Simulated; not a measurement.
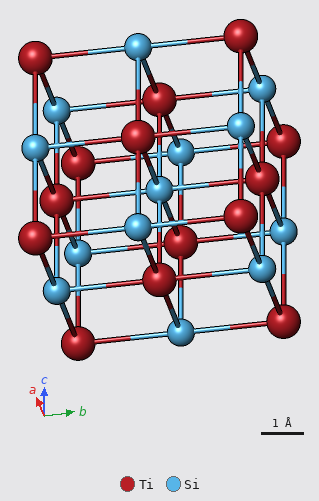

Normal modes of solid TiSi (a generated structure) at a fixed volume, at the zone centre. The picture is a ball-and-stick view of the conventional cell (4 times the calculation's cell), seen from a free direction. Lengths and directions refer to the drawn axes.

The calculation used DFT PBEsol, scalar-relativistic, plane waves, PAW.

Input file:
```yaml
crystal:
  lattice:
    - [0.0, 2.5176, 2.5176]
    - [2.5176, 0.0, 2.5176]
    - [2.5176, 2.5176, 0.0]
  atoms:
    - { symbol: Ti, position: [0.0, 0.0, 0.0] }
    - { symbol: Si, position: [0.5, 0.5, 0.5] }
basis:
  ecutwfc: 420
kpoints:
  mp_grid: { grid: [10, 10, 10] }
hamiltonian:
  xc: pbesol
scf:
  occupations: { method: fermi_dirac, width: 0.15 }
output:
  eigenvalues: true
phonons:
  method: dfpt
  eigenvectors: true
```

Run as
```bash
dft run input.yaml --threads 4 --pin off --max-ram 12288MiB --backend cpu --events-out ev --progress --plain --runs-dir out
```

The frequencies depend somewhat on the k-mesh and the smearing.

List the optical modes.

The calculation's cell holds 2 atoms, so there are 3 optical modes, in 1 level. The optical modes span T₁u. No level is unstable.

```
level  symmetry  frequency (cm⁻¹)         activity
    1       T₁u               410  infrared-active
```

In this calculation the crystal has no gap, so free carriers would screen its infrared response.

The modes drawn as arrows (one member of each degenerate set):

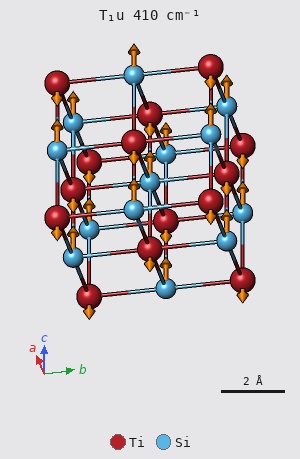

The PBEsol phonon run behind this took 7.1 s (wall time) on 4 threads of Intel Xeon at 2.5 GHz (Skylake/Cascade Lake), with a peak memory of 0.48 GiB. The host was shared, so the time is rough. The program was a development build.
